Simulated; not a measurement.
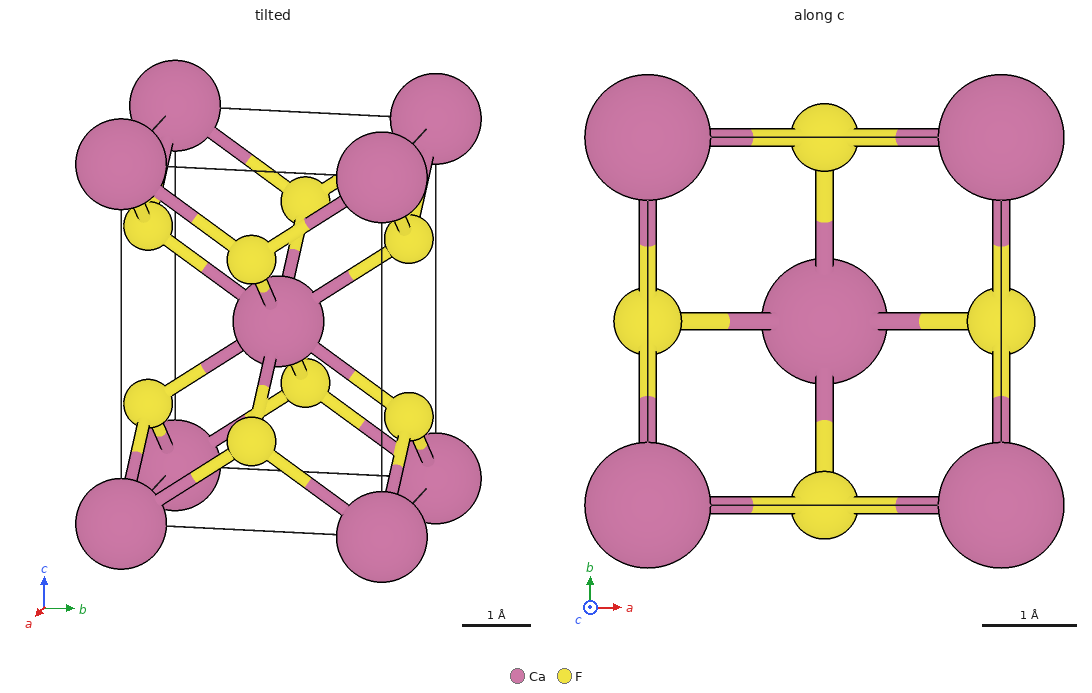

Crystal structure, ball-and-stick style, seen slightly off an axis and along the c axis. The conventional unit cell is drawn as a box.

CaF2, space group Immm (No. 71), a = 3.770 Å, b = 3.923 Å, c = 5.439 Å, α = 90.00°, β = 90.00°, γ = 90.00°. The initial geometry was a structure type filled with these elements by a generator (whether the compound takes this form wasn't checked). The cell was then strained or its atoms displaced on purpose. A calculation with the program used it as input.

This one geometry was computed with an electronic-structure code (DFT, plane waves, PAW) at three levels of theory: r2SCAN, PBE and HSE06. It was relaxed with r2SCAN and then strained.

> Which level gives the highest pressure at this volume, and what does that say about its equilibrium volume?

Highest: PBE (3.4 GPa), which points to the largest equilibrium volume. Lowest, with the smallest volume: r2SCAN (0.1 GPa). Levels within 0.5 GPa of each other can't be told apart.

> How does the band gap change with the level of theory?

PBE: a gap of 7.38 eV, indirect; r2SCAN: a gap of 8.03 eV, indirect; HSE06: a gap of 9.45 eV, indirect.

> Collect the results in a table.

| level | cutoff (eV) | k-mesh of the run's cell | gap (eV) | pressure (GPa) |
| --- | --- | --- | --- | --- |
| r2SCAN | 500 | 8×8×8 | 8.03 | 0.1 |
| PBE | 420 | 8×8×8 | 7.38 | 3.4 |
| HSE06 | 420 | 6×6×6 | 9.45 | 1.4 |

Gaps are taken on the k-mesh or band path of each run.

Wall-clock times with 3 atoms in the input: PBE single point, 1.2 s; r2SCAN single point, 2.5 s; HSE06 single point, 27 s. They ran on 4 threads (processor not recorded). The times give a sense of scale, and aren't a controlled comparison. The program was a development build.
